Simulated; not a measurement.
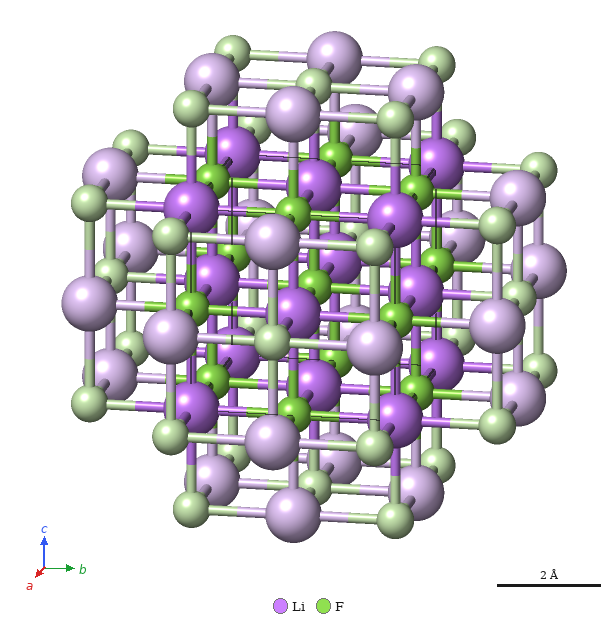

Crystal structure, ball-and-stick style, seen slightly off an axis. One conventional unit cell is outlined, and atoms on its boundary appear in each equivalent place. Atoms of adjacent cells appear where they bond to atoms in the box, in fainter colours.

LiF, rock salt (NaCl type), space group Fm-3m (No. 225), a = 4.067 Å, b = 4.067 Å, c = 4.067 Å, α = 90.00°, β = 90.00°, γ = 90.00°. Origin of the cell: a structure based on an entry of the Crystallography Open Database. Earlier steps of the study, as a rule a relaxation of our own, may have changed the cell and positions, so they can lie some per cent off the listed ones. A calculation with the program used it as input.

This one geometry was computed with an electronic-structure code (DFT, plane waves, PAW) at four levels of theory: HSE06, r2SCAN, LDA and PBE.

Which level gives the highest pressure at this volume, and what does that say about its equilibrium volume?

Highest: PBE (0.0 GPa), which points to the largest equilibrium volume. Lowest, with the smallest volume: LDA (-8.0 GPa). Levels within 0.5 GPa of each other can't be told apart.

How does the band gap change with the level of theory?

LDA: a gap of 8.59 eV, direct; PBE: a gap of 8.83 eV, direct; r2SCAN: a gap of 9.79 eV, direct; HSE06: a gap of 11.12 eV, direct.

Collect the results in a table.

| level | cutoff (eV) | k-mesh of the run's cell | gap (eV) | pressure (GPa) |
| --- | --- | --- | --- | --- |
| HSE06 | 420 | 8×8×8 | 11.12 | -2.8 |
| r2SCAN | 500 | 10×10×10 | 9.79 | -3.9 |
| LDA | 420 | 10×10×10 | 8.59 | -8.0 |
| PBE | 420 | 10×10×10 | 8.83 | 0.0 |

Gaps are taken on the k-mesh, the band path or extra points of each run.

Wall times with 2 atoms in the input: LDA single point, 12 s; PBE single point, 18 s; r2SCAN single point, 19 s; HSE06 single point, 1.8 min. They ran on one thread of Intel Xeon at 2.7 GHz. Launch command: `dft run input.yaml --threads 1 --pin off --max-ram 2560MiB --backend cpu --events-out ev --progress --plain --runs-dir out`. The times give a sense of scale, and aren't a controlled comparison. The hosts were shared, and the program was a development build.
